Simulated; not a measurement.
# MgH₂: what the fields show

```
CELL_PARAMETERS angstrom
3.70482 0.00000 0.00000
0.00000 3.70482 0.00000
0.00000 0.00000 5.58638
ATOMIC_POSITIONS crystal
Mg 0.00000 0.00000 0.00000
H 0.50000 0.00000 0.00000
H 0.00000 0.50000 0.00000
```

Space group P4/mmm; a structure generated by program, which may or may not match a known phase.

Level of theory: DFT PBE, scalar-relativistic, plane waves, PAW.

The density is the valence pseudo-density of a PAW calculation; it isn't the true density close to the nuclei.

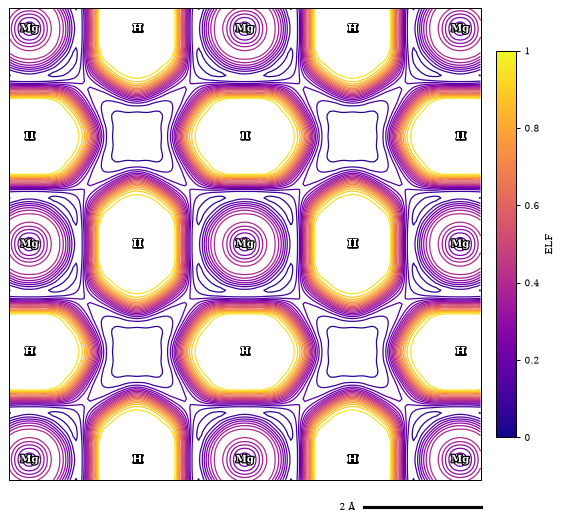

Figure 1. ELF on the (001) plane of the conventional cell.

**What do the fields say about this system?**

- The section cuts through Mg and H sites.
- Mg–H (1.85 Å): the ELF climbs to about 1 towards the hydrogen (an ionic contact to a hydride ion).

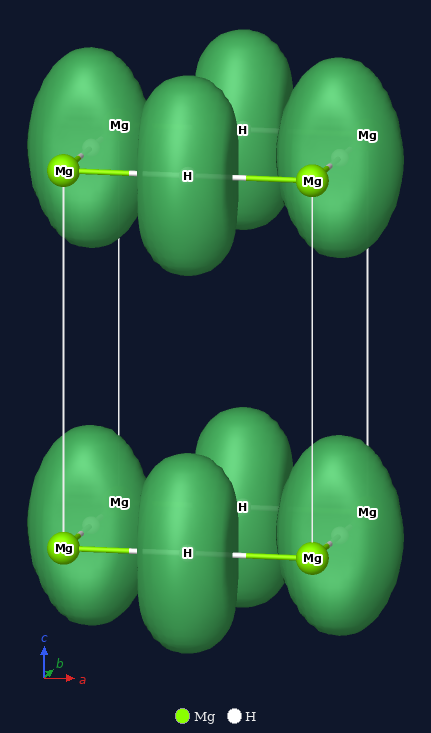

Figure 2. Isosurface of the ELF at 0.85 (green), seen slightly off an axis. Only the valence region is drawn (cores and ρ < 0.01 e/Å³ removed). Sticks mark near contacts.

**Where are the electrons localised?**

The surface consists of two regions around hydrogen nuclei, counted in one cell of 3 atoms. Any copies at cell faces, edges or corners count once.

**Metal or insulator at this level of theory?**

It is gapped, with a Kohn–Sham gap of 0.91 eV on the k-point mesh, an upper bound to the gap of this method.

Cost: the PBE cell relaxation behind this (3 atoms in its input) needed 5.1 s (wall time) on one thread of Arm Neoverse V2, with a peak memory of 0.34 GiB. The command was `dft run input.yaml --threads 1 --pin off --max-ram 2048MiB --backend cpu --events-out ev --progress --plain --runs-dir out`. The host was shared with other jobs. The program was a development build.
